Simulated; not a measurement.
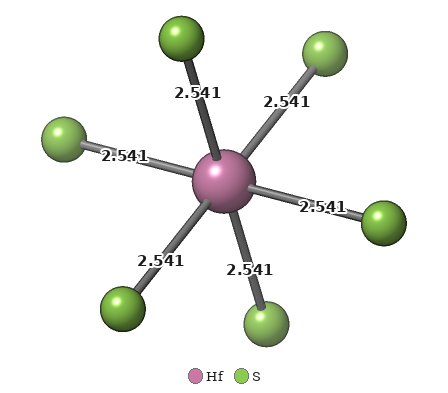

The surroundings of site Hf1 (at 0.000, 0.000, 0.000) in HfS$_{2}$ in space group P-3m1, with bond lengths in Å.

Source of the atomic positions: coordinates from a relaxation with DFT, PBE-D3(BJ), plane waves, PAW; the starting structure was generated, so it need not be a known form of this composition.

```
Hf S
1.0
     3.61040    0.00000    0.00000
    -1.80520    3.12670    0.00000
     0.00000    0.00000    5.76660
Hf S
1 2
Direct
  0.00000 0.00000 0.00000
  0.33333 0.66667 0.25204
  0.66667 0.33333 0.74796
```

Bond valence s = exp((R0 − d)/b), R0 fitted to published crystal structures with b = 0.37 Å; R0 in Å: Hf4+–S 2.397.

Calculate the bond-valence sum of Hf1 from the bonds drawn.

Answer. 6 × 0.678 = 4.07 v.u., against a formal valence of 4: a close match.

And over the whole structure?

Answer.
```csv
site,"x, y, z",formal valence,bond-valence sum,difference
Hf1,"0.000, 0.000, 0.000",+4,4.10,0.10
S1,"0.333, 0.667, 0.252",−2,2.05,0.05
```

These sums include all anions within 5 Å. The global instability index (root mean square of the differences over all atoms) is 0.07 v.u.: little strain. Cells relaxed with PBE tend to have slightly long bonds, which would lower such sums; a cell held at other lengths needn't follow.

Cost: the PBE-D3(BJ) relaxation behind this (3 atoms in its input) took 9.8 s (wall time) on 2 threads (processor not recorded). Launch command: `dft run input.yaml --threads 2 --pin off --max-ram 2211MiB --backend cpu --events-out ev --progress --plain --runs-dir out`. The program was a development build.
